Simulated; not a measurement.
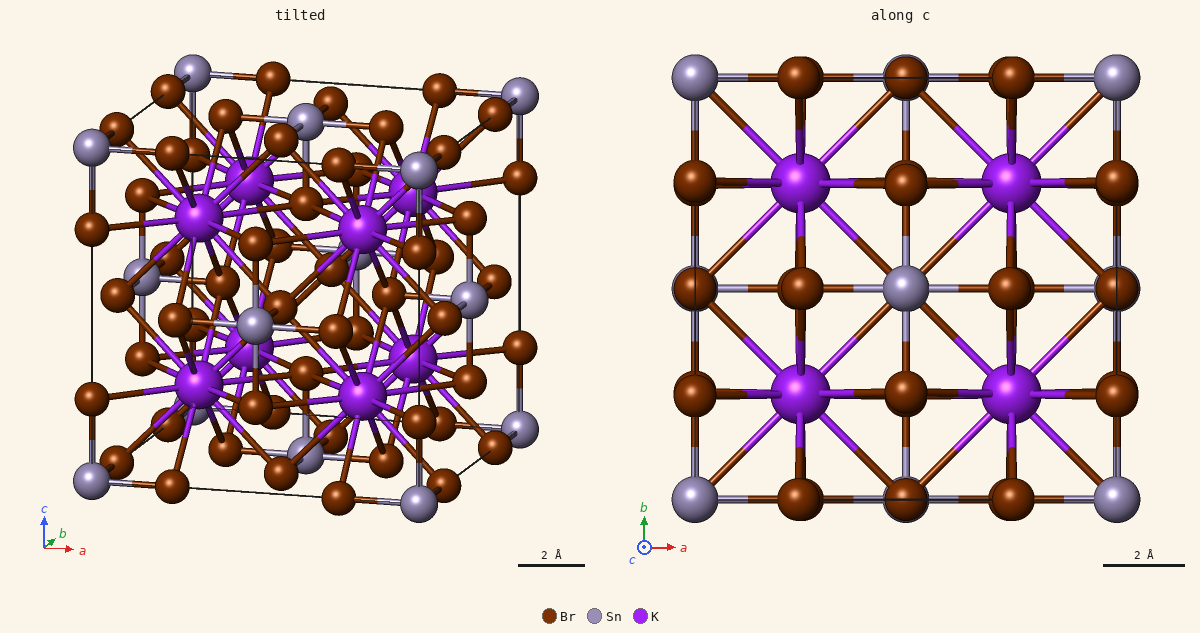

View slightly off an axis and along the c axis, drawn as a ball-and-stick model. The parallelepiped is the conventional unit cell. Cell: a = 10.46 Å, b = 10.46 Å, c = 10.46 Å, α = 90.00°, β = 90.00°, γ = 90.00°.

The structure is a generated cell, made by putting these elements into a known structure type (the compound may or may not exist in this form); no relaxation was done. It was the input of a calculation with the program.

> Explain the picture.

The solid is K2SnBr6. Symmetry: Fm-3m (No. 225), face-centred cubic lattice. Cell content: 8 K, 4 Sn, 24 Br, that is 4 formula units. Each Br has four K and one Sn in a distorted square pyramidal arrangement (about 3.7 Å to K, 2.6 Å to Sn). About every Sn there are six Br in an octahedral arrangement at about 2.6 Å. The neighbours of K are twelve Br in a cuboctahedral arrangement at about 3.7 Å. With all bonds counted the structure is a three-dimensional framework. Leaving out the bonds to K, what remains is separate SnBr6 groups.

Calculation details: DFT, PAW plane waves, PBE; a kinetic-energy cutoff of 420 eV, k-points about 0.26 Å⁻¹ apart, Gaussian smearing of 0.022 eV, no spin polarisation.

> How large a gap does the method give, if there is one?

A semiconductor at this level, with a gap of 1.42 eV on the k-mesh.

> Predict the Bader charges.

K +0.88 e; Sn +1.70 e; Br -0.58 e.

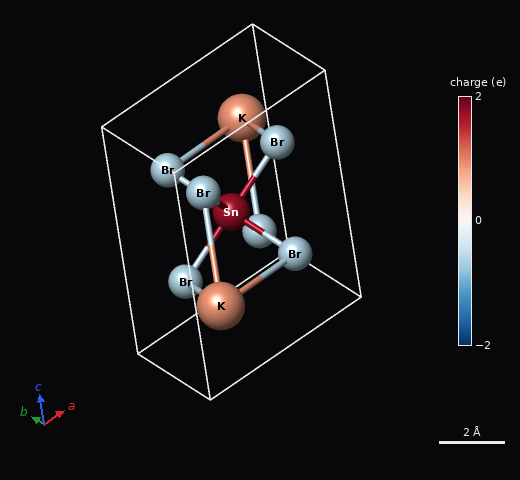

The atoms coloured by those charges. The run's cell of 9 atoms is drawn, so axes and origin can differ from the first picture.

> Can this geometry be taken as optimised?

No. The largest force is 0.64 eV/Å, on Br. The pressure is 3.1 GPa, so the cell would expand.

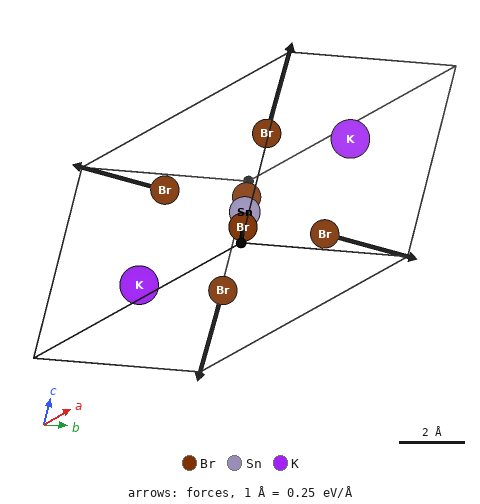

The forces as arrows. The run's cell of 9 atoms is drawn, so axes and origin can differ from the first picture.

Time and hardware: the run behind this (9 atoms in its input) took 61 s on one thread of Arm Neoverse V2. Command: `dft run input.yaml --threads 1 --pin off --max-ram 2560MiB --backend cpu --events-out ev --progress --plain --runs-dir out`. The host was shared, so the time is rough. The program was a development build.
